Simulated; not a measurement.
Run report: SrGeO3, geometry relaxation (part 2 of 2)

SrGeO3 (Pm-3m, 5 atoms in the cell); DFT, r2SCAN, plane waves, PAW, no spin polarisation; cutoff 500 eV, 6×6×6 k-mesh, Fermi–Dirac smearing of 0.02 eV. The structure was built on a prototype by a generator; it need not be a known phase. The geometry comes from this level: PBE.

Geometry of the input (Å; fractional positions):
```
3.8557  0.0000  0.0000
0.0000  3.8557  0.0000
0.0000  0.0000  3.8557
Sr 0.0000  0.0000  0.0000
Ge 0.5000  0.5000  0.5000
O  0.5000  0.5000  0.0000
O  0.5000  0.0000  0.5000
O  0.0000  0.5000  0.5000
```

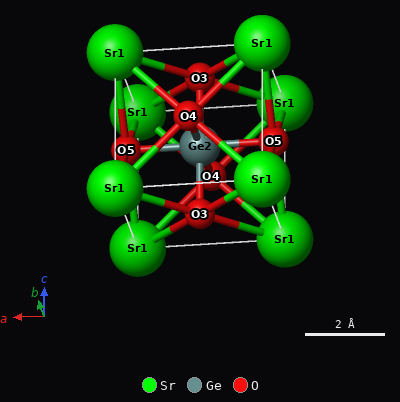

*The geometry at step 2 of the log (ball-and-stick view of the cell of the calculation, seen at an oblique angle; atoms are numbered from 1 in the order of the input).*

## Output, continued
```
SCF iter   1: F=—  HF=-9568.164444 eV  |F-HF|=—  |Δ(HF+E_count)|=         —  Δρ=9.03e-5  dr2=2.67e-6  dr2_τ=1.56e-5  ethr=8.04e-9  ⟨swp⟩=2.0  Hψ=2664  notcnv=0
preconditioner: auto → Resta (q_TF=auto, 2.608 Å⁻¹)  ε∞=3.3  [insulator: Δε(μ)=0.953 eV  Ē_g=20.956 eV  σ=0.020 eV  W_gap=1.00  n_scr=18 (ndim 8)  ℏωp=31.7 eV  f_vac=0.000  D(μ)=0.00/eV (n_scr^D=0)  ε∞_Penn≈3.3]
SCF iter   2: F=—  HF=-9568.164460 eV  |F-HF|=—  |Δ(HF+E_count)|=   1.58e-5  Δρ=4.34e-5  dr2=5.66e-7  dr2_τ=3.75e-8  ethr=6.37e-9  ⟨swp⟩=2.0  Hψ=940  notcnv=0
SCF iter   3: F=—  HF=-9568.164460 eV  |F-HF|=—  |Δ(HF+E_count)|=   9.59e-9  Δρ=1.47e-5  dr2=5.74e-8  dr2_τ=6.57e-9  ethr=1.35e-9  ⟨swp⟩=2.0  Hψ=761  notcnv=0
SCF iter   4: F=-9568.164460 eV  HF=-9568.164460 eV  |F-HF|=9.02e-9  |Δ(HF+E_count)|=   5.97e-9  Δρ=5.87e-6  dr2=1.48e-8  dr2_τ=1.72e-9  ethr=1.36e-10  ⟨swp⟩=8.9  Hψ=3359  notcnv=0
SCF 4 converged in 4 iterations: F = -9568.164460 eV  dr2 = 1.48e-8
relax step   4: F+E_penalty+E_count = -9568.16446001 eV  Δ(F+E_penalty+E_count) = +4.109e-6 eV  max|allowed force component| = 2.172e-29 eV/Å  Δτ_max = 0.0000 Å  P = -0.003 GPa  Ω = 54.994 Å³  energy of the carried Pulay correction = +1.263e-3 eV  (4 SCF iters, dr2 threshold 5.70e-8 eV, accepted)
Initial wavefunctions: pseudopotential atomic-orbital guess (no wavefunctions were taken with the density)
iter 1 solved again at ethr=2.34e-6 eV; its pass at ethr=3.10e-3 eV (dr2=9.82e-4 eV) is discarded
SCF iter   1: F=—  HF=-9568.163096 eV  |F-HF|=—  |Δ(HF+E_count)|=         —  Δρ=1.24e-4  dr2=8.57e-7  dr2_τ=3.78e-6  ethr=2.34e-6  ⟨swp⟩=3.0  Hψ=3987  notcnv=0
eigensolver tolerance schedule: the retry pair's looser diagonalisation over-reported the residual by 1144.43 of it (diagonalisation noise at 6.33 of the residual, at the tolerance the schedule requests for it); recorded, not acted on — ethr = c·dr2/N_el stays at c = 1.0e-1
preconditioner: auto → Resta (q_TF=auto, 2.608 Å⁻¹)  ε∞=3.3  [insulator: Δε(μ)=0.952 eV  Ē_g=20.957 eV  σ=0.020 eV  W_gap=1.00  n_scr=18 (ndim 8)  ℏωp=31.7 eV  f_vac=0.000  D(μ)=0.00/eV (n_scr^D=0)  ε∞_Penn≈3.3]
SCF iter   2: F=—  HF=-9568.163093 eV  |F-HF|=—  |Δ(HF+E_count)|=   3.36e-6  Δρ=6.51e-5  dr2=2.71e-7  dr2_τ=2.55e-7  ethr=2.04e-9  ⟨swp⟩=3.1  Hψ=1076  notcnv=0
SCF iter   3: F=—  HF=-9568.163093 eV  |F-HF|=—  |Δ(HF+E_count)|=   4.48e-7  Δρ=1.25e-5  dr2=1.20e-8  dr2_τ=9.66e-9  ethr=6.45e-10  ⟨swp⟩=2.5  Hψ=815  notcnv=0
SCF iter   4: F=—  HF=-9568.163093 eV  |F-HF|=—  |Δ(HF+E_count)|=   1.47e-8  Δρ=1.29e-6  dr2=4.22e-10  dr2_τ=6.96e-11  ethr=2.85e-11  ⟨swp⟩=2.0  Hψ=926  notcnv=0
SCF iter   5: F=-9568.163093 eV  HF=-9568.163093 eV  |F-HF|=7.28e-12  |Δ(HF+E_count)|=  1.11e-10  Δρ=4.77e-7  dr2=4.24e-11  dr2_τ=1.34e-11  ethr=1.00e-12  ⟨swp⟩=7.8  Hψ=2913  notcnv=0
SCF 5 converged in 5 iterations: F = -9568.163093 eV  dr2 = 4.24e-11
relax step   5: F+E_penalty+E_count = -9568.16309349 eV  Δ(F+E_penalty+E_count) = +1.367e-3 eV  max|allowed force component| = 3.034e-29 eV/Å  Δτ_max = 0.0000 Å  P = +0.012 GPa  Ω = 54.994 Å³  stress off target by 1.22e-2 GPa  SCF on the basis re-selected at this cell (its energy is not comparable with the rows above)  (5 SCF iters)
basis re-selected at this cell: Δ(F+E_penalty+E_count) = +1.367e-3 eV, ΔP = +0.015 GPa vs the last step (what re-selecting the basis moved, of the pressure what is left beyond the Pulay correction that the steps carried, after the strain that the cell walked since its last selection, with what the two solves' SCF thresholds leave and, on support functions, any second-order correction that the steps lacked; it is no measure of the basis error at this ecutwfc). This SCF's stress stands 1.22e-2 GPa from its target on what of the cell is left free (relax.cell.stress_tol is 5.00e-2 GPa) and its largest allowed force component is 3.03e-29 eV/Å (relax.f_tol is 5.00e-3 eV/Å): within both
SCF converged after 5 iterations
Free energy (F): -9568.163093 eV
Harris-Foulkes:  -9568.163093 eV  (|F-HF|=7.28e-12)
Internal energy: -9568.163093 eV  (E = F + TS)
E sigma→0 (E₀):  -9568.163093 eV
Fermi energy:    10.950649 eV
--- Per-component energies (eV) ---
  E_band       = -129.724741
  E_kinetic    = 895.430390
  E_local      = -3663.812246  (includes V_loc(G=0)·N_el)
  E_nonlocal   = 772.074709
  E_hartree    = 1446.623931
  E_xc         = -455.804043
  E_vxc        = -566.383089  (∫ρ·V_xc dr)
  E_paw        = -5239.217752  (= ΣΔE_a)
  E_vpaw       = -493.495182  (= ΣTr[D̂ρ^β])
  E_aug_tail   = 0.003318  (compensation charges beyond the density's cutoff)
  E_vtau       = 33.209382  (kinetic-family band-sum trace: ∫τ·v_τ [+ j·A + Jᵃ·Aᵃ] dr)
  E_ewald      = -3322.133775
  E_core_change = -1.327625  (= ΣΔE_core)
  E_smearing   = -0.000000  (= −TS)
  E_closure    = -0.000000  (closes the sum)
  Σ components = -9568.163093   (vs F -9568.163093, Δ=0.00e0)
--- Forces (eV/Å), atoms counted from 1 ---
  atom   1  Sr     0.00000000     0.00000000    -0.00000000
  atom   2  Ge     0.00000000    -0.00000000     0.00000000
  atom   3  O      0.00000000     0.00000000     0.00000000
  atom   4  O     -0.00000000    -0.00000000     0.00000000
  atom   5  O      0.00000000    -0.00000000     0.00000000
  max |Σ_I F_I| component: 2.71e-29 eV/Å
--- Stress (GPa, compression-positive) ---
        0.012242      -0.000000       0.000000
        0.000000       0.012242      -0.000000
        0.000000      -0.000000       0.012242
  P = ⅓ Tr σ = 0.0122 GPa (0.122 kbar)
--- Band table (eV; the first three rows and the last of 20) ---
  k-point 0: bands = ["-22.8501", "-14.5938", "-14.5938", "-14.2499", "-14.2499", "-14.2499", "-9.8501", "-6.4876", "-6.4876", "-4.2875", "-4.2875", "-4.2875", "4.2376", "4.2376", "4.2376", "9.1135", "9.1135", "9.1135", "9.6989", "9.6989", "9.6989", "11.4106", "16.7441", "16.7441", "18.7827", "18.9688"]
  k-point 1: bands = ["-22.8405", "-14.5934", "-14.5664", "-14.2520", "-14.2520", "-14.2498", "-9.7808", "-6.8736", "-6.4762", "-4.2603", "-4.2603", "-4.1013", "4.2354", "4.2588", "4.2588", "8.8722", "8.9512", "8.9728", "8.9728", "9.5655", "9.5655", "12.5740", "17.2389", "17.2632", "19.1184", "19.4135"]
  k-point 2: bands = ["-22.8211", "-14.5927", "-14.5116", "-14.2562", "-14.2562", "-14.2497", "-9.5813", "-7.5807", "-6.4530", "-4.2050", "-4.2050", "-3.8667", "4.2949", "4.2949", "4.3396", "7.9673", "8.4468", "8.7672", "8.7672", "9.2624", "9.2624", "14.6825", "18.3138", "18.4225", "19.4694", "20.6211"]
  k-point 19: bands = ["-22.7528", "-14.4078", "-14.4078", "-14.2675", "-14.2675", "-14.2675", "-7.9229", "-7.9229", "-7.9229", "-4.5865", "-4.5865", "-4.5865", "-0.7496", "7.3843", "7.3843", "7.3843", "8.8612", "8.8612", "10.4584", "10.4584", "10.4584", "17.3844", "17.3844", "17.3844", "21.4812", "21.4941"]
--- Relaxed structure (4 steps of the walk, 4 accepted, 1 SCFs on fresh bases) ---
  F+E_penalty+E_count = -9568.16309349 eV   max|allowed force component| = 3.034e-29 eV/Å   (the final SCF, on the basis selected at the relaxed cell)
  cell:  # Å, volume = 54.9942 Å³
    - [3.8028195381166037, -1.829633447167874e-33, 0.0]
    - [-1.829633447167874e-33, 3.8028195381166037, 0.0]
    - [5.135813185032629e-34, 0.0, 3.8028195381166037]
  atoms:
    - { symbol: Sr, position: [-4.6828090773625823e-35, -2.341404538675298e-36, -2.0812484788304374e-36] }
    - { symbol: Ge, position: [0.49999999999999994, 0.49999999999999994, 0.49999999999999994] }
    - { symbol: O, position: [0.49999999999999994, 0.49999999999999994, 5.2031211970760934e-37] }
    - { symbol: O, position: [0.49999999999999994, 2.6015605984763505e-37, 0.49999999999999994] }
    - { symbol: O, position: [1.248749087295856e-35, 0.49999999999999994, 0.49999999999999994] }
```

## File rho_z.tsv
```
# z_ang	rho[e/angstrom^3]
# format = dft-planar-average/11
# lattice	3.802819538	-0.000000000	0.000000000
# lattice	-0.000000000	3.802819538	0.000000000
# lattice	0.000000000	0.000000000	3.802819538
# sites	5
# site	38	-0.000000000	-0.000000000	-0.000000000
# site	32	1.901409769	1.901409769	1.901409769
# site	8	1.901409769	1.901409769	0.000000000
# site	8	1.901409769	-0.000000000	1.901409769
# site	8	-0.000000000	1.901409769	1.901409769
0.000000	9.365255e-1
0.126761	9.014972e-1
0.253521	8.059827e-1
0.380282	6.714542e-1
0.507043	5.250161e-1
0.633803	3.950070e-1
0.760564	3.005123e-1
0.887325	2.494257e-1
1.014085	2.449962e-1
1.140846	2.925144e-1
1.267607	4.055100e-1
1.394367	6.175580e-1
1.521128	9.757042e-1
1.647888	1.484118e0
1.774649	2.001889e0
1.901410	2.232596e0
2.028170	2.001889e0
2.154931	1.484118e0
2.281692	9.757042e-1
2.408452	6.175580e-1
2.535213	4.055100e-1
2.661974	2.925144e-1
2.788734	2.449962e-1
2.915495	2.494257e-1
3.042256	3.005123e-1
3.169016	3.950070e-1
3.295777	5.250161e-1
3.422538	6.714542e-1
3.549298	8.059827e-1
3.676059	9.014972e-1
```

## File v_z.tsv
```
# z_ang	v_es[eV]	v_tot[eV]
# format = dft-planar-average/11
# xc	r2scan
# density_cutoff_ev	2000
# datasets	Sr=:simpson_from_first_knot:soft:shift=0	Ge=:simpson_from_first_knot:soft:shift=0	O=:simpson_from_first_knot:soft:shift=0
# lattice	3.802819538	-0.000000000	0.000000000
# lattice	-0.000000000	3.802819538	0.000000000
# lattice	0.000000000	0.000000000	3.802819538
# sites	5
# site	38	-0.000000000	-0.000000000	-0.000000000
# site	32	1.901409769	1.901409769	1.901409769
# site	8	1.901409769	1.901409769	0.000000000
# site	8	1.901409769	-0.000000000	1.901409769
# site	8	-0.000000000	1.901409769	1.901409769
0.000000	-5.749911e0	-1.952647e1
0.126761	-4.921853e0	-1.857908e1
0.253521	-2.624081e0	-1.586401e1
0.380282	6.792868e-1	-1.182829e1
0.507043	4.324088e0	-7.241874e0
0.633803	7.618958e0	-2.933190e0
0.760564	9.730426e0	-4.225694e-2
0.887325	1.062924e1	1.216232e0
1.014085	1.066913e1	1.223576e0
1.140846	1.003516e1	-2.713052e-2
1.267607	8.372446e0	-2.780886e0
1.394367	5.757069e0	-6.598069e0
1.521128	3.151243e0	-1.038872e1
1.647888	8.983730e-1	-1.351316e1
1.774649	-6.795597e-1	-1.550870e1
1.901410	-1.255911e0	-1.620778e1
2.028170	-6.795597e-1	-1.550870e1
2.154931	8.983730e-1	-1.351316e1
2.281692	3.151243e0	-1.038872e1
2.408452	5.757069e0	-6.598069e0
2.535213	8.372446e0	-2.780886e0
2.661974	1.003516e1	-2.713052e-2
2.788734	1.066913e1	1.223576e0
2.915495	1.062924e1	1.216232e0
3.042256	9.730426e0	-4.225694e-2
3.169016	7.618958e0	-2.933190e0
3.295777	4.324088e0	-7.241874e0
3.422538	6.792868e-1	-1.182829e1
3.549298	-2.624081e0	-1.586401e1
3.676059	-4.921853e0	-1.857908e1
```

## Trajectory as extended XYZ (Å, eV, eV/Å), 5 frames, from step=1 to step=5
```
5
Lattice="3.8557 0.0000 0.0000 0.0000 3.8557 0.0000 0.0000 0.0000 3.8557" Properties=species:S:1:pos:R:3:forces:R:3 step=1 energy=-9568.10856 pressure_GPa=-7.22
Sr    0.0000    0.0000    0.0000    0.0000   0.0000   0.0000
Ge    1.9279    1.9279    1.9279    0.0000   0.0000   0.0000
O     1.9279    1.9279    0.0000    0.0000   0.0000   0.0000
O     1.9279    0.0000    1.9279    0.0000   0.0000   0.0000
O     0.0000    1.9279    1.9279    0.0000   0.0000   0.0000
5
Lattice="3.8148 0.0000 0.0000 0.0000 3.8148 0.0000 0.0000 0.0000 3.8148" Properties=species:S:1:pos:R:3:forces:R:3 step=2 energy=-9568.16125 pressure_GPa=-1.78
Sr    0.0000    0.0000    0.0000    0.0000   0.0000   0.0000
Ge    1.9074    1.9074    1.9074    0.0000   0.0000   0.0000
O     1.9074    1.9074    0.0000    0.0000   0.0000   0.0000
O     1.9074    0.0000    1.9074    0.0000   0.0000   0.0000
O     0.0000    1.9074    1.9074    0.0000   0.0000   0.0000
5
Lattice="3.8018 0.0000 0.0000 0.0000 3.8018 0.0000 0.0000 0.0000 3.8018" Properties=species:S:1:pos:R:3:forces:R:3 step=3 energy=-9568.16446 pressure_GPa=0.15
Sr    0.0000    0.0000    0.0000    0.0000   0.0000   0.0000
Ge    1.9009    1.9009    1.9009    0.0000   0.0000   0.0000
O     1.9009    1.9009    0.0000    0.0000   0.0000   0.0000
O     1.9009    0.0000    1.9009    0.0000   0.0000   0.0000
O     0.0000    1.9009    1.9009    0.0000   0.0000   0.0000
5
Lattice="3.8028 0.0000 0.0000 0.0000 3.8028 0.0000 0.0000 0.0000 3.8028" Properties=species:S:1:pos:R:3:forces:R:3 step=4 energy=-9568.16446 pressure_GPa=-0.00
Sr    0.0000    0.0000    0.0000    0.0000   0.0000   0.0000
Ge    1.9014    1.9014    1.9014    0.0000   0.0000   0.0000
O     1.9014    1.9014    0.0000    0.0000   0.0000   0.0000
O     1.9014    0.0000    1.9014    0.0000   0.0000   0.0000
O     0.0000    1.9014    1.9014    0.0000   0.0000   0.0000
5
Lattice="3.8028 0.0000 0.0000 0.0000 3.8028 0.0000 0.0000 0.0000 3.8028" Properties=species:S:1:pos:R:3:forces:R:3 step=5 energy=-9568.16309 pressure_GPa=0.01
Sr    0.0000    0.0000    0.0000    0.0000   0.0000   0.0000
Ge    1.9014    1.9014    1.9014    0.0000   0.0000   0.0000
O     1.9014    1.9014    0.0000    0.0000   0.0000   0.0000
O     1.9014    0.0000    1.9014    0.0000   0.0000   0.0000
O     0.0000    1.9014    1.9014    0.0000   0.0000   0.0000
```

## Summary

| quantity | value |
| --- | --- |
| outcome | converged |
| space group (tolerance 0.01 Å) | Pm-3m (221) |
| electrons treated | 42 |
| free energy | −9568.1631 eV |
| Fermi energy | 10.951 eV |
| gap on the k-point mesh | 0.95 eV |
| pressure | 0.01 GPa |
| final volume | 54.99 Å³ |
| largest force (length of the vector) at the end | under 0.001 eV/Å |
| final cell | a = 3.803 Å, b = 3.803 Å, c = 3.803 Å, α = 90.00°, β = 90.00°, γ = 90.00° |
| hardware | 4 threads of Intel Xeon (Granite Rapids), 64 GiB of memory available, shared host |
| wall time | 3.4 s (CPU time 12 s) |
| peak memory | 0.56 GiB |
